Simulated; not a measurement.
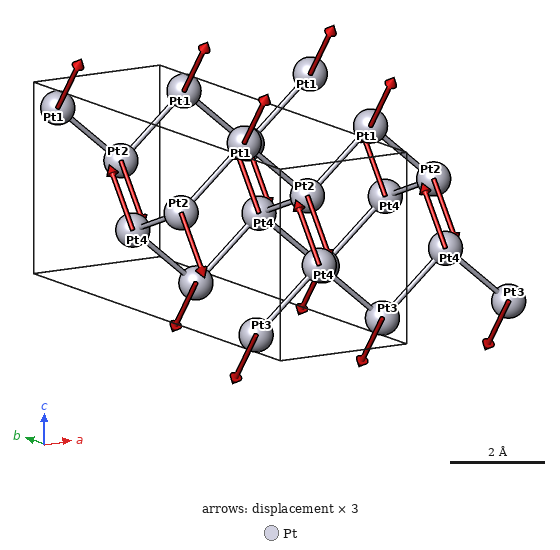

A relaxation of a crystal of Pt (built on the black phosphorus_64 type) (coarse preliminary run). The starting structure is drawn; red arrows show the displacements (the part carried along by the change of the cell is left out), magnified 3 times.

The picture is a ball-and-stick view of the conventional cell (2 times the calculation's cell), repeated 2 × 1 × 1 with one cell outlined, seen from a free direction. Lengths and directions refer to the drawn axes.

Case: black phosphorus type (Cmce, No. 64).

Method: DFT PBEsol, scalar-relativistic, plane waves, PAW.

Input
```yaml
crystal:
  lattice:
    - [1.5794096832, -5.0102119859, 0.0]
    - [1.5794096832, 5.0102119859, 0.0]
    - [0.0, 0.0, 4.1799482854]
  atoms:
    - { symbol: Pt, position: [0.098, 0.902, 0.91] }
    - { symbol: Pt, position: [0.598, 0.402, 0.59] }
    - { symbol: Pt, position: [0.902, 0.098, 0.09] }
    - { symbol: Pt, position: [0.402, 0.598, 0.41] }
basis:
  ecutwfc: 420
kpoints:
  mp_grid: { grid: [6, 6, 4] }
hamiltonian:
  xc: pbesol
scf:
  occupations: { method: gaussian, width: 0.1 }
  lower_state_search: "off"
output:
  forces: true
  stress: true
  eigenvalues: true
relax:
  adjacent_minimum: "off"
  f_tol: 0.04
  max_steps: 70
  cell: { stress_tol: 0.4 }
```

### Describe the change and its energy.

The energy falls by 4380 meV per atom in 7 accepted moves (8 points after the start). The largest force component goes from 15 to 0.0032 eV/Å. Pressure: 140.42 GPa at the start and −0.09 GPa at the end. At 1 point the geometry stayed and the basis and grid were re-selected for the new cell (energy shift of 0.9 meV per atom at most each time). The largest moves relative to the cell, 0.53 Å, are those of Pt1, Pt2, Pt3 and Pt4. Pt3 goes along [0 1 −3]. Cell: a 3.159 → 2.697 Å (−14.6 %), b 10.020 → 9.901 Å (−1.2 %), c 4.180 → 4.684 Å (+12.1 %). Volume −5.5 %. Near-neighbour distances that change, for instance: Pt1–Pt3 3.513 → 2.720 Å, Pt1–Pt2 2.070 → 2.702 Å, Pt1–Pt2 (another image) 3.252 → 2.703 Å, Pt1–Pt3 (another image) 2.103 → 2.588 Å. New bonds form: Pt1–Pt2 (3.25 → 2.70 Å), Pt1–Pt3 (3.51 → 2.72 Å), Pt2–Pt4 (3.51 → 2.72 Å), Pt3–Pt4 (3.25 → 2.70 Å). Among the angles between lasting bonds that change: Pt2–Pt1–Pt2 99.5° → 59.9°, Pt2–Pt1–Pt3 103.4° → 90.0°. The space group (tolerance 0.01 Å) goes from Cmce (No. 64) to Fmmm (No. 69). The run took of the order of 40 core-seconds on a shared host.

Limits of the set-up: the k-point mesh is coarse for a cell with partly filled bands.
